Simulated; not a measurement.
Input

```
crystal:
  lattice:
    - [3.4255617509, 0.0, 0.0]
    - [-1.7127808754, 2.9666234985, 0.0]
    - [0.0, 0.0, 10.6461704958]
  atoms:
    - { symbol: Mn, position: [0.0, 0.0, 0.0], spin: 4.46 }
    - { symbol: O, position: [0.0, 0.0, 0.1875], spin: 0.23 }
    - { symbol: Mn, position: [0.3333333333, 0.6666666667, 0.25], spin: 4.46 }
    - { symbol: O, position: [0.3333333333, 0.6666666667, 0.4375], spin: 0.23 }
    - { symbol: Mn, position: [0.6666666667, 0.3333333333, 0.5], spin: 4.46 }
    - { symbol: O, position: [0.6666666667, 0.3333333333, 0.6875], spin: 0.23 }
    - { symbol: Mn, position: [0.3333333333, 0.6666666667, 0.75], spin: 4.46 }
    - { symbol: O, position: [0.3333333333, 0.6666666667, 0.9375], spin: 0.23 }
basis:
  ecutwfc: 500
kpoints:
  mp_grid: { grid: [15, 15, 4] }
hamiltonian:
  xc: r2scan
scf:
  occupations: { method: gaussian, width: 0.1 }
output:
  forces: true
  stress: true
  eigenvalues: true
  populations: true
  write_density: true
  write_potential: true
  elf: true
  volumetric_format: npy
magnetization:
  spin_polarized: true
relax:
  adjacent_minimum: "off"
  f_tol: 0.01
  max_steps: 45
  cell: { stress_tol: 0.05 }
```

Run with:

```sh
dft run input.yaml --threads 2 --pin off --max-ram 4096MiB --backend cpu --events-out ev --progress --plain --runs-dir out
```

Below, planes, directions and counts refer to the conventional cell (a = 3.40 Å, b = 3.40 Å, c = 10.86 Å, α = 90.00°, β = 90.00°, γ = 120.00°).

The fields are those of the relaxed geometry.

Space group P6₃mc; a generated structure, not necessarily the stable one; the SCF solution may not be the lowest one; the program warned that another magnetic order may lie lower; spin-polarised.

All numbers below come from DFT r2SCAN, scalar-relativistic, plane waves, PAW.

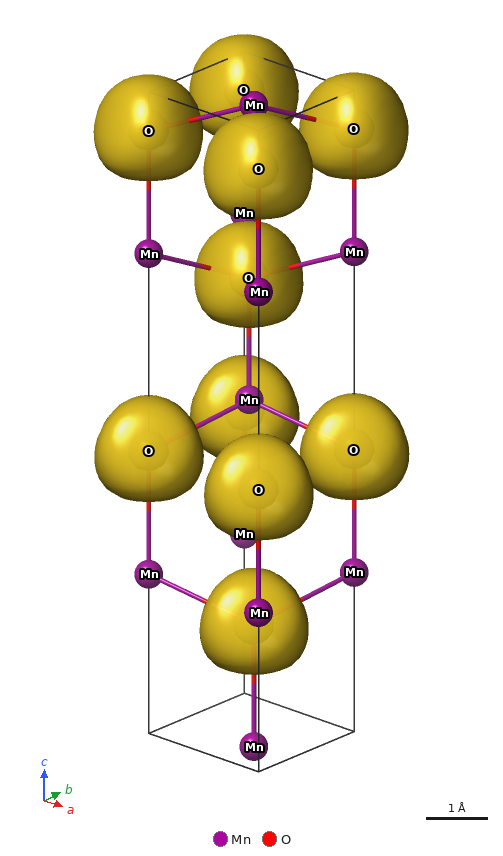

MnO. Isosurface of the ELF at 0.65 (yellow), seen at an oblique angle. Only the valence region is drawn (cores and ρ < 0.01 e/Å³ removed). Sticks mark near contacts.

Core electrons are frozen (PAW), and the valence fields are smoothed inside the atomic spheres.

Where are the electrons localised?

The surface consists of four regions wrapped around O (the valence shell of each), counted in one cell of 8 atoms. Regions shared between cells count once. Along the contacts the grid gives the following. Mn–O (2.06 Å): the ELF peaks at about 0.85 in the valence shell of O, 0.6 Å from its nucleus, and is about 0.15 at the midpoint; no localised pair shows between them.
